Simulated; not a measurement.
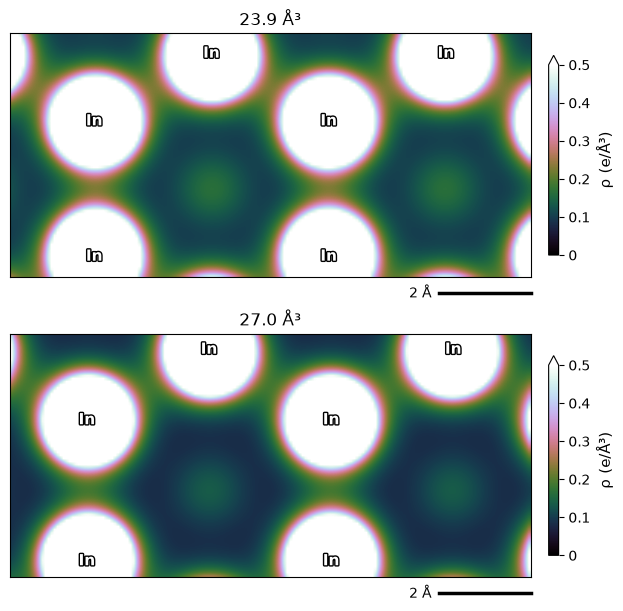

In. The valence pseudo-density of cells scaled evenly to different volumes (given per atom above each panel), on the (001) plane of each (indices in the axes of the cell below), at one length scale and on one colour scale.

A generated structure, not necessarily the stable one; computed without spin polarisation.

Computed with DFT, PBEsol, plane waves (420 eV) with PAW, scalar-relativistic.

Core electrons are frozen (PAW), and the valence fields are smoothed inside the atomic spheres.

The largest cell:

```xyz
3
Lattice="5.3298 0.0000 0.0000 -2.6649 4.6157 0.0000 0.0000 0.0000 3.2896" Properties=species:S:1:pos:R:3 pbc="T T T"
In    0.0000    0.0000    0.0000
In    0.0000    3.0772    1.6448
In    2.6649    1.5386    1.6448
```

| volume (Å³/atom) | In–In contact in the plane (Å) | ρ at its midpoint (e/Å³) | pressure (GPa) | 
| --- | --- | --- | --- |
| 23.86 | 2.954 | 0.227 | 4.5 | 
| 24.90 | 2.996 | ? | ? | 
| 26.98 | 3.077 | 0.188 | −1.5 | 

What values belong in the row with question marks?

Over the known rows ln ρ falls by 1.53 per Å of In–In distance (the line through the two), which gives 0.213 e/Å³ at 2.996 Å; the calculation gives 0.213 e/Å³. For the pressure, a straight line in volume between the neighbouring rows gives 2.5 GPa; the calculation gives 2.0, lower because pressure rises ever faster on compression.

Time and hardware: 3 timed runs behind this (PBEsol equation of state; inputs of 3 atoms) took 3.4 to 3.8 s of wall time each, on 2 threads (processor not recorded). The program was a development build.
